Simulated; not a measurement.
**Mo₃Se₄: density, localisation and related maps**

Input file:

```
crystal:
  lattice:
    - [4.7724994633, 2.7554038498, 3.7740367]
    - [-4.7724994633, 2.7554038498, 3.7740367]
    - [0.0, -5.5108076996, 3.7740367]
  atoms:
    - { symbol: Mo, position: [0.2232559644, 0.4139637833, 0.5460400171] }
    - { symbol: Mo, position: [0.5460400171, 0.2232559644, 0.4139637833] }
    - { symbol: Mo, position: [0.4139637833, 0.5460400171, 0.2232559644] }
    - { symbol: Mo, position: [0.7767440356, 0.5860362167, 0.4539599829] }
    - { symbol: Mo, position: [0.4539599829, 0.7767440356, 0.5860362167] }
    - { symbol: Mo, position: [0.5860362167, 0.4539599829, 0.7767440356] }
    - { symbol: Se, position: [0.379542308, 0.1271124011, 0.7475322151] }
    - { symbol: Se, position: [0.7475322151, 0.379542308, 0.1271124011] }
    - { symbol: Se, position: [0.1271124011, 0.7475322151, 0.379542308] }
    - { symbol: Se, position: [0.620457692, 0.8728875989, 0.2524677849] }
    - { symbol: Se, position: [0.2524677849, 0.620457692, 0.8728875989] }
    - { symbol: Se, position: [0.8728875989, 0.2524677849, 0.620457692] }
    - { symbol: Se, position: [0.2137882947, 0.2137882947, 0.2137882947] }
    - { symbol: Se, position: [0.7862117053, 0.7862117053, 0.7862117053] }
kpoints:
  mp_grid: { grid: [6, 6, 6] }
scf:
  occupations: { method: fermi_dirac, width: 0.05 }
hamiltonian:
  xc: pbe
  pseudopotentials: { kind: paw }
output:
  forces: true
  stress: true
  populations: true
  efg: { quadrupole_moments_barn: { Mo: -0.022 }, contact_densities: true }
  write_density: true
  write_potential: true
  elf: true
  volumetric_format: npy
relax:
  f_tol: 0.02
  max_steps: 60
```

Launched as:

```sh
dft run input.yaml --threads 4 --pin off --max-ram 8192MiB --backend cpu --events-out ev --progress --plain --runs-dir out
```

Below, planes, directions and counts refer to the conventional cell (a = 9.54 Å, b = 9.54 Å, c = 11.32 Å, α = 90.00°, β = 90.00°, γ = 120.00°).

The fields are those of the relaxed geometry.

Space group R-3; computed without spin polarisation.

These are results of DFT, PBE, plane-wave PAW, default files, scalar-relativistic, not measurements.

In a PAW calculation such maps are meaningful between the atoms, not at the nuclei.

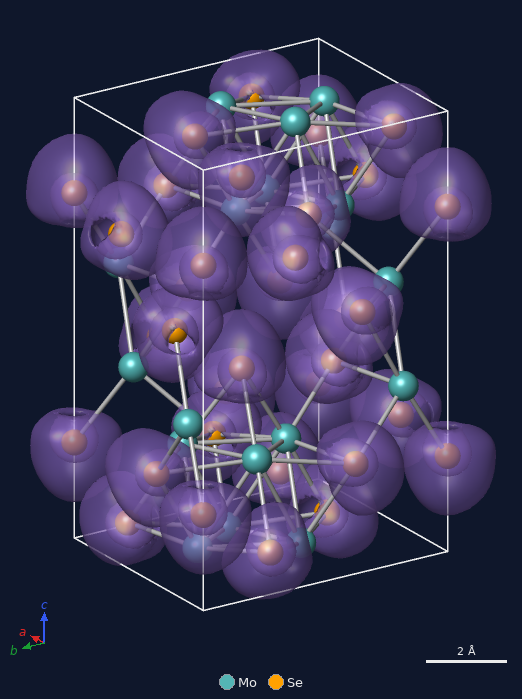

Figure 1. Isosurface of the ELF at 0.7 (purple), seen at an oblique angle. Only the valence region is drawn (cores and ρ < 0.01 e/Å³ removed). Sticks mark near contacts.

Q: Identify the bonds, lone pairs and shells in this picture.

A: The ELF exceeds this value in 24 regions wrapped around Se (the valence shell of each), counted in one cell of 42 atoms. Regions shared between cells count once.


Mo–Se (2.55 Å): the ELF is about 0.40 at the midpoint. Mo–Mo (2.68 Å): the ELF is about 0.45 at the midpoint.

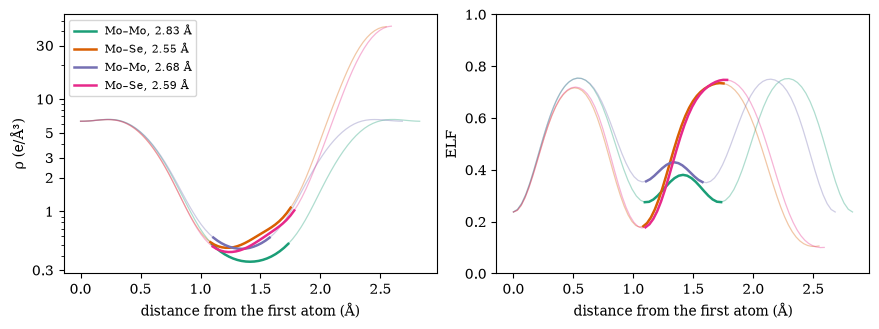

Figure 2. Valence electron density and ELF along straight lines between neighbouring atoms. Thin, pale parts lie inside the atomic spheres.

Q: Compare the contacts.

A: Mo–Mo (2.83 Å): the density is about 0.36 e/Å³ at the midpoint; the ELF is about 0.40 at the midpoint.
Mo–Se (2.55 Å): the density is about 0.48 e/Å³ at the midpoint; the ELF is about 0.40 at the midpoint.
Mo–Mo (2.68 Å): ρ is about 0.46 e/Å³ halfway; the ELF is about 0.45 at the midpoint.
Mo–Se (2.59 Å): ρ at the midpoint is about 0.44 e/Å³; the ELF is about 0.35 at the midpoint.

Q: Metal or insulator at this level of theory?

A: It has no gap at the Fermi level in this calculation; for some compounds with open d or f shells that is a failure of the functional, or of the magnetic order tried, and not a property.

Run time: the run behind this (14 atoms in its input) took 94 s of wall time on 4 threads of Intel Xeon Platinum 8259CL (Skylake/Cascade Lake), with a peak memory of 2 GiB. The host was shared, and the program was a development build.
